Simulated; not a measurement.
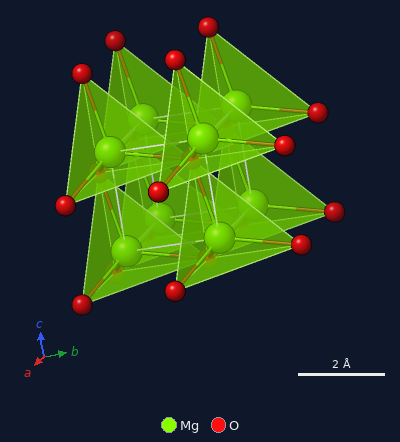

Fig. 1: The structure (polyhedral view of the reduced cell, seen slightly off an axis; polyhedra are completed across the faces of the cell).

## Run report: MgO, GW calculation

System: MgO (Imm2, 2 atoms in the cell).
Method: G0W0 on PBE, plane waves, PAW, no spin polarisation.

The structure was built on a prototype by a generator. The geometry comes from this level: r2SCAN (a point of a series of strains). It belongs to a series of runs on one base structure; here: shear_xy strain +3.0%.

**Log**
```
Engine: dft, x86_64-unknown-linux-gnu
Pseudopotentials: kind: paw
Pseudopotential: Mg, paw, valence charge 10, recommended cutoff 420 eV (normal), Mg.paw
Pseudopotential: O, paw, valence charge 6, recommended cutoff 420 eV (normal), O.paw
Functional definition: PBE
  parameter kappa = 0.804
  parameter beta = 0.06672455060314922
  exchange = pbe_x(kappa = kappa, mu = beta*pi^2/3)
  correlation = pbe_c(beta = beta)
Crystal: 2 atoms, lattice volume = 23.762 Å³
Basis set: ecut = 420 eV, 479 PW (Γ)
Bands: 12, of which v1, the nominal top of the filled ones, is band 8 counted from 1 (7 counted from 0)
Symmetry: 4 space group operations
Space group: Imm2 (ITA 44), of the structure as read, at distance tolerance 2.9e-5 Å
k-points: 46 of 216 (time reversal used)
Non-local potential: Mg, projectors of the file, l = 0: 3, l = 1: 2, l = 2: 1
Non-local potential: O, projectors of the file, l = 0: 2, l = 1: 2, l = 2: 1
PAW form: soft (Blöchl's): semilocal exchange-correlation on the pseudo side does not see the compensation charge
PAW one-centre angular grid: Mg, 110 points (default); XC on 64 Gauss nodes
PAW one-centre angular grid: O, 110 points (default); XC on 64 Gauss nodes
Initial density: superposition of atomic densities (neutral atoms: chi_scale 0, normalization atom), corrected by the library's trained network
Initial wavefunctions: pseudopotential atomic-orbital guess
Functional: x = pbe(κ = 0.804, μ = 0.2195149727645171), c = pbe(β = 0.06672455060314922)
SCF iter   1: F=—  HF=-2493.923012 eV  |F-HF|=—  |Δ(HF+E_count)|=         —  Δρ=1.36e-3  dr2=3.89e-4  ethr=1.77e-3  ⟨swp⟩=4.6  Hψ=2935  notcnv=0  defer=69
preconditioner: auto → none  [insulator: Δε(μ)=3.553 eV  Ē_g=16.789 eV  n_scr=8 (ndim 8)  ℏωp=21.5 eV  f_vac=0.007  ε∞_Penn≈2.6]
SCF iter   2: F=—  HF=-2493.922901 eV  |F-HF|=—  |Δ(HF+E_count)|=   1.11e-4  Δρ=8.57e-4  dr2=1.01e-4  ethr=2.43e-6  ⟨swp⟩=2.0  Hψ=1335  notcnv=0  defer=92
SCF iter   3: F=—  HF=-2493.922873 eV  |F-HF|=—  |Δ(HF+E_count)|=   2.84e-5  Δρ=2.96e-4  dr2=1.41e-5  ethr=6.33e-7  ⟨swp⟩=2.0  Hψ=783  notcnv=0  defer=92
SCF iter   4: F=—  HF=-2493.922874 eV  |F-HF|=—  |Δ(HF+E_count)|=   1.11e-6  Δρ=1.28e-4  dr2=1.70e-6  ethr=8.83e-8  ⟨swp⟩=2.0  Hψ=1012  notcnv=0  defer=89
SCF iter   5: F=—  HF=-2493.922873 eV  |F-HF|=—  |Δ(HF+E_count)|=   9.84e-7  Δρ=4.45e-5  dr2=1.77e-7  ethr=1.06e-8  ⟨swp⟩=2.5  Hψ=963  notcnv=0  defer=89
SCF iter   6: F=-2493.922873 eV  HF=-2493.922873 eV  |F-HF|=3.34e-8  |Δ(HF+E_count)|=   1.68e-7  Δρ=1.39e-5  dr2=1.52e-8  ethr=6.25e-10  ⟨swp⟩=6.0  Hψ=2260  notcnv=0
SCF 1 converged in 6 iterations: F = -2493.922873 eV  dr2 = 1.52e-8
  greatest PAW one-centre occupation: 1.000 electrons in one spin orbital (limit 2), on the Mg atom at site 0 (counted from 0), in its partial waves of l = 0
NSCF: frozen V_eff on 46 k-points
G₀W₀ screening: q 1/46
G₀W₀ screening: q 2/46 (q-point 7)
G₀W₀ screening: q 3/46 (q-point 8)
G₀W₀ screening: q 4/46 (q-point 9)
G₀W₀ screening: q 5/46 (q-point 10)
G₀W₀ screening: q 6/46 (q-point 12)
G₀W₀ screening: q 7/46 (q-point 14)
G₀W₀ screening: q 8/46 (q-point 15)
G₀W₀ screening: q 9/46 (q-point 16)
G₀W₀ screening: q 10/46 (q-point 18)
G₀W₀ screening: q 11/46 (q-point 19)
G₀W₀ screening: q 12/46 (q-point 28)
G₀W₀ screening: q 13/46 (q-point 29)
G₀W₀ screening: q 14/46 (q-point 31)
G₀W₀ screening: q 15/46 (q-point 33)
G₀W₀ screening: q 16/46 (q-point 2)
G₀W₀ screening: q 17/46 (q-point 3)
G₀W₀ screening: q 18/46 (q-point 5)
G₀W₀ screening: q 19/46 (q-point 6)
G₀W₀ screening: q 20/46 (q-point 11)
G₀W₀ screening: q 21/46 (q-point 13)
G₀W₀ screening: q 22/46 (q-point 23)
G₀W₀ screening: q 23/46 (q-point 24)
G₀W₀ screening: q 24/46 (q-point 25)
G₀W₀ screening: q 25/46 (q-point 26)
G₀W₀ screening: q 26/46 (q-point 27)
G₀W₀ screening: q 27/46 (q-point 30)
G₀W₀ screening: q 28/46 (q-point 32)
G₀W₀ screening: q 29/46 (q-point 34)
G₀W₀ screening: q 30/46 (q-point 35)
G₀W₀ screening: q 31/46 (q-point 36)
G₀W₀ screening: q 32/46 (q-point 37)
G₀W₀ screening: q 33/46 (q-point 39)
G₀W₀ screening: q 34/46 (q-point 42)
G₀W₀ screening: q 35/46 (q-point 43)
G₀W₀ screening: q 36/46 (q-point 44)
G₀W₀ screening: q 37/46 (q-point 4)
G₀W₀ screening: q 38/46 (q-point 17)
G₀W₀ screening: q 39/46 (q-point 20)
G₀W₀ screening: q 40/46 (q-point 21)
G₀W₀ screening: q 41/46 (q-point 22)
G₀W₀ screening: q 42/46 (q-point 38)
G₀W₀ screening: q 43/46 (q-point 40)
G₀W₀ screening: q 44/46 (q-point 41)
G₀W₀ screening: q 45/46
G₀W₀ screening: q 46/46
G₀W₀ self-energy: k 1/30
G₀W₀ self-energy: k 2/30
G₀W₀ self-energy: k 3/30
G₀W₀ self-energy: k 4/30
G₀W₀ self-energy: k 5/30
G₀W₀ self-energy: k 6/30
G₀W₀ self-energy: k 7/30
G₀W₀ self-energy: k 8/30
G₀W₀ self-energy: k 9/30
G₀W₀ self-energy: k 10/30
G₀W₀ self-energy: k 11/30
G₀W₀ self-energy: k 12/30
G₀W₀ self-energy: k 13/30
G₀W₀ self-energy: k 14/30
G₀W₀ self-energy: k 15/30
G₀W₀ self-energy: k 16/30
G₀W₀ self-energy: k 17/30
G₀W₀ self-energy: k 18/30
G₀W₀ self-energy: k 19/30
G₀W₀ self-energy: k 20/30
G₀W₀ self-energy: k 21/30
G₀W₀ self-energy: k 22/30
G₀W₀ self-energy: k 23/30
G₀W₀ self-energy: k 24/30
G₀W₀ self-energy: k 25/30
G₀W₀ self-energy: k 26/30
G₀W₀ self-energy: k 27/30
G₀W₀ self-energy: k 28/30
G₀W₀ self-energy: k 29/30
G₀W₀ self-energy: k 30/30
NSCF: frozen V_eff on 1 k-points
NSCF: frozen V_eff on 1 k-points
NSCF: frozen V_eff on 1 k-points
NSCF: frozen V_eff on 1 k-points
SCF converged after 6 iterations
Free energy (F): -2493.922873 eV
Harris-Foulkes:  -2493.922873 eV  (|F-HF|=3.34e-8)
Internal energy: -2493.922873 eV  (E = F + TS)
E sigma→0 (E₀):  -2493.922873 eV
Fermi energy:    4.770255 eV
--- Per-component energies (eV) ---
  E_band       = -335.120323
  E_kinetic    = 254.262947
  E_local      = -1865.966517  (includes V_loc(G=0)·N_el)
  E_nonlocal   = 143.084379
  E_hartree    = 664.706123
  E_xc         = -104.561930
  E_vxc        = -133.892096  (∫ρ·V_xc dr)
  E_paw        = -449.829721  (= ΣΔE_a)
  E_vpaw       = -62.029392  (= ΣTr[D̂ρ^β])
  E_aug_tail   = 0.002474  (compensation charges beyond the density's cutoff)
  E_ewald      = -1135.620629
  E_smearing   = -0.000000  (= −TS)
  E_closure    = 0.000000  (closes the sum)
  Σ components = -2493.922873   (vs F -2493.922873, Δ=0.00e0)
--- Band table (eV; the first three rows and the last of 46) ---
  k-point 0: bands = ["-66.8458", "-33.5925", "-33.5888", "-33.5854", "-11.2086", "4.6093", "4.6857", "4.7703", "8.3373", "21.1257", "21.5433", "21.9520"]
  k-point 1: bands = ["-66.8451", "-33.5974", "-33.5939", "-33.5885", "-11.0500", "3.5748", "4.6231", "4.7227", "9.6282", "19.2722", "21.1518", "21.5620"]
  k-point 2: bands = ["-66.8437", "-33.6178", "-33.5968", "-33.5912", "-10.7149", "2.1853", "4.5507", "4.6301", "11.7340", "16.3804", "19.8656", "20.2032"]
  k-point 45: bands = ["-66.8417", "-33.6312", "-33.6065", "-33.6007", "-10.3135", "2.1786", "3.8337", "4.0827", "10.9583", "16.2598", "18.8212", "21.1190"]
--- G₀W₀: contour deformation, 6 samples at zero and on the imaginary axis and 4 off it, 216 q-points, 99 empty bands' worth ---
  eigenvalues of the whole cell's RPA ε∞ on this k-mesh (on a slab, of 1 + 4πα/V) = 2.8915, 2.8978, 2.9036; static W/v taken at q = 0 is 0.345113
  gw.qp_kpoints: band_edges: 30 of 46 stored k-points solved, in 1 pass; an edge of the gap read off the rows below is read off those points alone
    valence top: of the k-points left out ik 14 came nearest to being solved in a further pass, in band 8 (counted from 1, as in the quasiparticle table): it holds the edge there only if its correction is more favourable than any solved in that band by at least 0.507 eV; those differ by 0.145 eV
    conduction bottom: of the k-points left out ik 42 came nearest to being solved in a further pass, in band 9 (counted from 1, as in the quasiparticle table): it holds the edge there only if its correction is more favourable than any solved in that band by at least 3.281 eV; those differ by 0.475 eV
    ik  band        ε_KS         Σx   Σc(E_QP)       V_xc       Z   E_QP_lin       E_QP  E_QP is
     0     7      4.6857   -25.7599     4.3138   -20.0734  0.7594     3.2826     3.3131  root
     0     8      4.7703   -25.8547     4.3300   -20.1590  0.7594     3.3745     3.4045  root
     0     9      8.3373    -7.4916    -3.2233   -11.4346  0.8389     9.0613     9.0571  root
     0    10     21.1257    -4.9056    -4.7134   -10.7531  0.8126    22.2789    22.2597  root
     1     7      4.6231   -25.7463     4.3340   -20.0264  0.7590     3.2057     3.2372  root
     1     8      4.7227   -25.8587     4.3568   -20.1230  0.7590     3.3129     3.3439  root
     1     9      9.6282    -9.0911    -3.1664   -13.1162  0.8254    10.4934    10.4868  root
     1    10     19.2722    -5.0653    -4.7601   -10.8272  0.7972    20.2912    20.2741  root
     2     7      4.5507   -25.7713     4.3774   -19.9874  0.7583     3.1111     3.1441  root
     2     8      4.6301   -25.8611     4.4034   -20.0557  0.7581     3.1953     3.2281  root
     2     9     11.7340    -8.6079    -3.6657   -13.3105  0.8147    12.7840    12.7709  root
     2    10     16.3804    -6.0016    -4.5596   -11.5703  0.7908    17.4121    17.3895  root
     3     7      4.5159   -25.7808     4.3958   -19.9692  0.7580     3.0664     3.1001  root
     3     8      4.5851   -25.8593     4.4233   -20.0236  0.7577     3.1392     3.1728  root
     3     9     13.4904    -6.6581    -4.0158   -11.6784  0.8206    14.5087    14.4948  root
     3    10     14.3247    -7.8362    -4.3358   -13.2958  0.7888    15.4726    15.4485  root
     4     7      4.5642   -25.6827     4.3259   -19.9652  0.7589     3.1408     3.1727  root
     4     8      4.6576   -25.7909     4.3487   -20.0576  0.7589     3.2416     3.2731  root
     4     9      9.6484    -9.1137    -3.1578   -13.1288  0.8253    10.5123    10.5057  root
     4    10     19.6337    -4.9384    -4.7941   -10.7170  0.7920    20.6265    20.6182  root
     5     7      4.4915   -25.6035     4.3625   -19.8276  0.7582     3.0445     3.0782  root
     5     8      4.4970   -25.6041     4.3641   -19.8267  0.7582     3.0500     3.0837  root
     5     9      9.9532    -9.3376    -3.1786   -13.4076  0.8222    10.8521    10.8447  root
     5    10     19.3662    -2.8356    -4.5752    -8.1029  0.7973    20.0614    20.0584  root
     6     7      4.3183   -25.4200     4.3998   -19.5742  0.7571     2.8356     2.8722  root
     6     8      4.3772   -25.5450     4.4103   -19.6940  0.7572     2.9006     2.9366  root
     6     9     11.4491    -8.8170    -3.5511   -13.3776  0.8139    12.4705    12.4586  root
     6    10     17.0305    -4.3813    -4.4605    -9.6950  0.8000    17.8877    17.8837  root
     7     7      4.0470   -25.0528     4.4326   -19.1312  0.7555     2.5175     2.5580  root
     7     8      4.3793   -25.6259     4.4223   -19.7612  0.7572     2.9009     2.9369  root
     7     9     13.0941    -7.3370    -3.9722   -12.3273  0.8056    14.1274    14.1122  root
     7    10     15.0072    -6.2286    -4.2477   -11.4888  0.8105    16.0356    16.0197  root
     8     7      3.9500   -24.9336     4.4401   -18.9905  0.7549     2.4052     2.4471  root
     8     8      4.5148   -25.7776     4.4040   -19.9557  0.7578     3.0630     3.0969  root
     8     9     12.8459    -8.3631    -3.8928   -13.3471  0.8034    13.9540    13.9369  root
     8    10     15.4562    -5.3442    -4.3244   -10.5924  0.8098    16.3954    16.3800  root
     9     7      4.2152   -25.2682     4.3995   -19.4081  0.7567     2.7166     2.7547  root
     9     8      4.6472   -25.8597     4.3682   -20.1022  0.7586     3.2260     3.2578  root
     9     9     11.0246    -9.2945    -3.4321   -13.7319  0.8153    12.0410    12.0299  root
     9    10     18.0602    -4.1284    -4.6163    -9.5501  0.7961    18.8757    18.8655  root
    10     7      4.4772   -25.7007     4.3736   -19.9128  0.7581     3.0292     3.0629  root
    10     8      4.5474   -25.7856     4.3996   -19.9762  0.7579     3.1043     3.1377  root
    10     9     11.7535    -8.5029    -3.6670   -13.1988  0.8153    12.7953    12.7824  root
    10    10     16.5428    -5.8337    -4.5803   -11.3978  0.7878    17.5480    17.5265  root
    11     7      4.2838   -25.3917     4.3816   -19.5634  0.7573     2.8004     2.8370  root
    11     8      4.3485   -25.5315     4.4122   -19.6757  0.7571     2.8687     2.9049  root
    11     9     11.4626    -8.7071    -3.5556   -13.2637  0.8145    12.4754    12.4637  root
    11    10     17.0188    -4.0890    -4.4500    -9.3536  0.8003    17.8362    17.8334  root
    12     7      4.1276   -25.3391     4.4466   -19.4110  0.7559     2.6064     2.6461  root
    12     8      4.1281   -25.3396     4.4476   -19.4105  0.7559     2.6068     2.6466  root
    12     9     11.3604    -6.7381    -3.6177   -11.1947  0.8243    12.2071    12.1993  root
    12    10     16.5132    -4.5837    -4.3400    -9.8151  0.8061    17.4064    17.4046  root
    15     7      3.8668   -24.8503     4.4279   -18.9122  0.7549     2.3140     2.3565  root
    15     8      4.4879   -25.7586     4.4098   -19.9275  0.7576     3.0323     3.0666  root
    15     9     12.8380    -8.2381    -3.8910   -13.2097  0.8046    13.9353    13.9186  root
    15    10     15.5203    -5.1033    -4.3259   -10.3237  0.8095    16.4295    16.4148  root
    16     7      4.4353   -25.7070     4.3940   -19.8885  0.7577     2.9764     3.0108  root
    16     8      4.4946   -25.7802     4.4215   -19.9378  0.7574     3.0393     3.0736  root
    16     9     13.4797    -6.4746    -4.0196   -11.4866  0.8229    14.4854    14.4720  root
    16    10     14.4356    -7.6720    -4.3467   -13.1203  0.7866    15.5609    15.5373  root
    17     7      3.9825   -24.9884     4.4094   -19.0859  0.7557     2.4488     2.4894  root
    17     8      4.3405   -25.6011     4.4309   -19.7232  0.7569     2.8570     2.8935  root
    17     9     13.1338    -7.1094    -3.9786   -12.0865  0.8070    14.1470    14.1323  root
    17    10     14.9410    -6.0245    -4.2346   -11.2481  0.8115    15.9454    15.9300  root
    19     7      3.9562   -25.2261     4.4813   -19.2342  0.7548     2.4038     2.4457  root
    19     8      3.9563   -25.2261     4.4814   -19.2342  0.7548     2.4040     2.4458  root
    19     9     10.9672    -4.0995    -3.7019    -8.4189  0.8405    11.5885    11.5846  root
    19    10     16.2458    -5.3488    -4.2803   -10.6131  0.8068    17.2396    17.2298  root
    20     7      4.4022   -25.5003     4.3489   -19.7300  0.7582     2.9464     2.9807  root
    20     8      4.5880   -25.7108     4.3771   -19.9288  0.7583     3.1501     3.1831  root
    20     9      9.9538    -9.3388    -3.1791   -13.4097  0.8222    10.8530    10.8456  root
    20    10     19.3736    -2.7972    -4.5845    -8.0636  0.7954    20.0576    20.0555  root
    21     7      4.1948   -25.2375     4.3999   -19.3746  0.7566     2.6934     2.7317  root
    21     8      4.7187   -25.9334     4.3816   -20.1681  0.7586     3.3035     3.3349  root
    21     9     11.0067    -9.3516    -3.4297   -13.7908  0.8150    12.0274    12.0162  root
    21    10     18.0671    -4.2212    -4.6081    -9.6515  0.7970    18.9003    18.8892  root
    22     7      3.8965   -24.8619     4.4263   -18.9282  0.7550     2.3468     2.3891  root
    22     8      4.5803   -25.8483     4.4209   -20.0143  0.7577     3.1336     3.1672  root
    22     9     12.7972    -8.3929    -3.8846   -13.3701  0.8037    13.9067    13.8897  root
    22    10     15.5364    -5.3635    -4.3345   -10.6239  0.8090    16.4779    16.4623  root
    23     7      4.0089   -25.0044     4.4089   -19.1053  0.7558     2.4783     2.5186  root
    23     8      4.4513   -25.7095     4.4391   -19.8339  0.7571     2.9792     3.0148  root
    23     9     13.1120    -7.3214    -3.9761   -12.3145  0.8052    14.1441    14.1289  root
    23    10     14.9336    -6.2160    -4.2375   -11.4647  0.8117    15.9605    15.9449  root
    24     7      4.2642   -25.3481     4.3797   -19.5196  0.7573     2.7786     2.8154  root
    24     8      4.4551   -25.6470     4.4206   -19.7931  0.7574     2.9864     3.0217  root
    24     9     11.4552    -8.7780    -3.5542   -13.3390  0.8141    12.4737    12.4619  root
    24    10     16.9413    -4.3726    -4.4575    -9.6805  0.7996    17.7957    17.7917  root
    25     7      4.2604   -25.4324     4.3946   -19.5865  0.7571     2.7722     2.8091  root
    25     8      4.3523   -25.4602     4.4097   -19.6065  0.7571     2.8719     2.9084  root
    25     9     11.4566    -8.7477    -3.5524   -13.3039  0.8143    12.4722    12.4604  root
    25    10     17.1052    -4.0883    -4.4543    -9.3581  0.8010    17.9236    17.9207  root
    26     7      3.6785   -24.6878     4.4750   -18.6726  0.7532     2.0922     2.1383  root
    26     8      4.2744   -25.4041     4.4324   -19.5093  0.7566     2.7741     2.8121  root
    26     9     12.3258    -7.3745    -3.7824   -12.1204  0.8121    13.3014    13.2894  root
    26    10     16.1823    -5.1466    -4.3416   -10.4128  0.8038    17.1186    17.1070  root
    29     7      4.0160   -25.0343     4.4358   -19.1063  0.7553     2.4830     2.5238  root
    29     8      4.2735   -25.5191     4.4120   -19.6544  0.7570     2.7839     2.8208  root
    29     9     13.1096    -7.1206    -3.9737   -12.0937  0.8074    14.1234    14.1089  root
    29    10     15.0229    -6.0412    -4.2464   -11.2779  0.8101    16.0290    16.0132  root
    33     7      3.9164   -24.9193     4.4416   -18.9716  0.7548     2.3682     2.4104  root
    33     8      4.4290   -25.6917     4.3912   -19.8750  0.7577     2.9690     3.0035  root
    33     9     12.8886    -8.2057    -3.8995   -13.1841  0.8043    13.9842    13.9674  root
    33    10     15.4451    -5.0997    -4.3176   -10.3114  0.8101    16.3535    16.3391  root
    37     7      4.2313   -25.3000     4.4013   -19.4406  0.7567     2.7354     2.7732  root
    37     8      4.5778   -25.7871     4.3503   -20.0429  0.7587     3.1518     3.1839  root
    37     9     11.0416    -9.2340    -3.4349   -13.6698  0.8156    12.0537    12.0426  root
    37    10     18.1046    -3.9331    -4.6213    -9.3250  0.7954    18.8854    18.8752  root
    39     7      4.0150   -25.2160     4.4361   -19.2869  0.7557     2.4820     2.5222  root
    39     8      4.2448   -25.4642     4.4577   -19.5362  0.7561     2.7357     2.7744  root
    39     9     11.3570    -6.7332    -3.6175   -11.1890  0.8244    12.2031    12.1953  root
    39    10     16.5145    -4.6132    -4.3435    -9.8516  0.8060    17.4114    17.4094  root
    40     7      2.9148   -23.8022     4.5612   -17.6273  0.7464     1.2411     1.3012  root
    40     8      4.3616   -25.6333     4.4545   -19.7256  0.7566     2.8715     2.9085  root
    40     9     12.7621    -5.9418    -3.8979   -10.7072  0.8144    13.6396    13.6296  root
    40    10     15.6102    -6.1327    -4.2823   -11.4435  0.8081    16.6573    16.6387  root
    45     7      3.8337   -25.0954     4.4732   -19.0993  0.7545     2.2679     2.3109  root
    45     8      4.0827   -25.3574     4.4915   -19.3681  0.7551     2.5435     2.5849  root
    45     9     10.9583    -4.0977    -3.7012    -8.4161  0.8405    11.5793    11.5755  root
    45    10     16.2598    -5.3707    -4.2835   -10.6413  0.8065    17.2563    17.2470  root
```

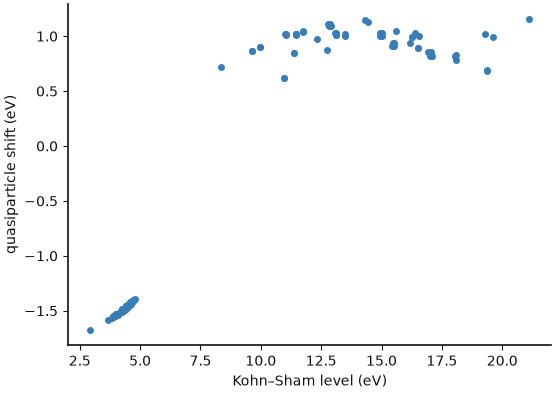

Fig. 2: Quasiparticle corrections (linearised) against the Kohn–Sham levels, for the bands and k-points computed. On this mesh the gap goes from 3.57 to 5.65 eV.

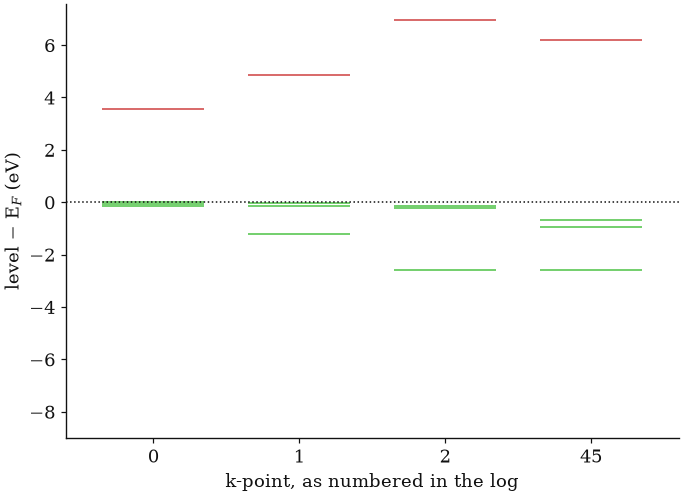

Fig. 3: Kohn–Sham levels near the Fermi level (dotted) at the few k-points that the log prints; levels within 0.02 eV of each other stand side by side. Among these points the highest filled and lowest empty levels are 3.57 eV apart, which is the gap on the mesh.

The run was set up as follows.

**The input**
```yaml
crystal:
  lattice:
    - [0.0342300849, 2.2820056627, 2.2820056627]
    - [2.2820056627, 0.0342300849, 2.2820056627]
    - [2.3162357476, 2.3162357476, 0.0]
  atoms:
    - { symbol: Mg, position: [0.0026811211, 0.0026811211, -0.0026811211] }
    - { symbol: O, position: [0.2473188789, 0.2473188789, 0.2526811211] }
kpoints:
  mp_grid: { grid: [6, 6, 6] }
hamiltonian:
  xc: pbe
scf:
  occupations: { method: fixed }
gw:
  n_empty_bands: 99
  ecut_chi: 150
  qp_bands: [v2, c2]
  qp_kpoints: band_edges
  screening: { model: contour_deformation }
```

**Summary**

- outcome: converged
- space group (tolerance 0.01 Å): Imm2 (44)
- electrons treated: 16
- free energy: −2493.9229 eV
- Fermi energy: 4.770 eV
- gap on the k-point mesh: 3.57 eV
- quasiparticle gap on the mesh: 5.65 eV
- hardware: 2 threads of an x86-64 CPU, shared host
- wall time: 2.3 min (CPU time 4.3 min)
- peak memory: 0.48 GiB

**Notes**

The GW levels are not extrapolated in basis or mesh.
